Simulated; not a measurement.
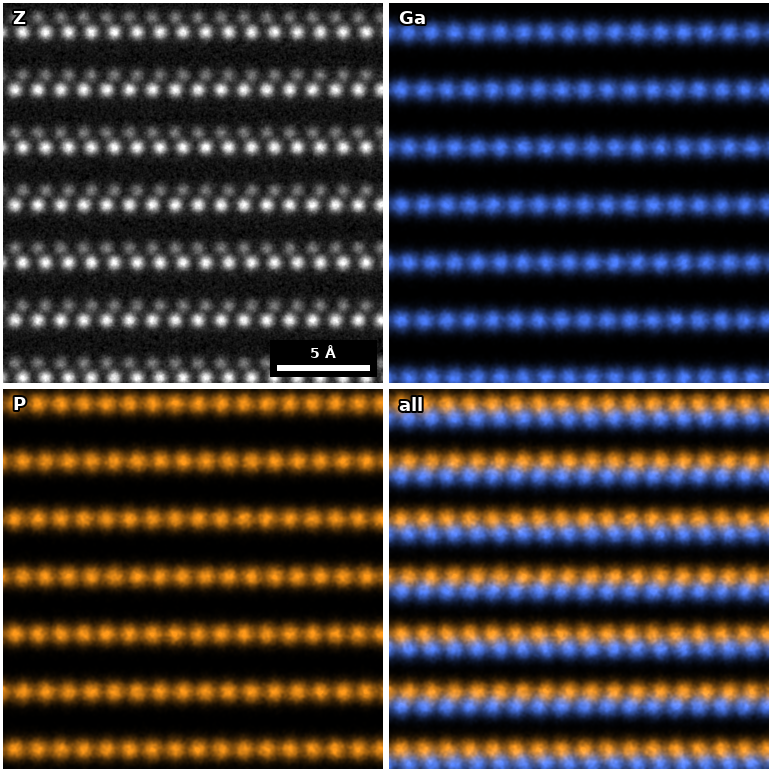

A crystal along [310]. Panel Z: The image is simulated as a sum over atoms of Z^1.6, blurred by a 0.50 Å probe (no channelling). The probe carries 15 % of its weight in a tail 2.5 times as wide. The display is stretched by a gamma of 0.65; percentages refer to the linear signal. Shot noise was added. The other panels are simulated element maps (the number of atoms of one element along the beam, blurred by 0.9 Å, with counting noise; each on its own scale, no channelling); the last overlays them.

Describe the distribution of the elements over the columns.

The projected cell (1.25 × 6.32 Å, 90°) holds 4 columns: 2 of Ga and 2 of P. No column is shared by two of the mapped elements. The brightest columns of the Z-contrast image hold Ga.

The crystal is GaP (P6_3mc, No. 186). Structure used: coordinates from a relaxation with DFT PBEsol, scalar-relativistic, plane waves, PAW; the starting structure was generated, so it need not be a known form of this composition.

A run of the PBEsol cell relaxation behind this (4 atoms in its input) took 21 s of wall time on one thread of Intel Xeon Platinum 8488C (Sapphire Rapids), with a peak memory of 0.4 GiB. The host was shared, so the time is rough. The program was a development build.
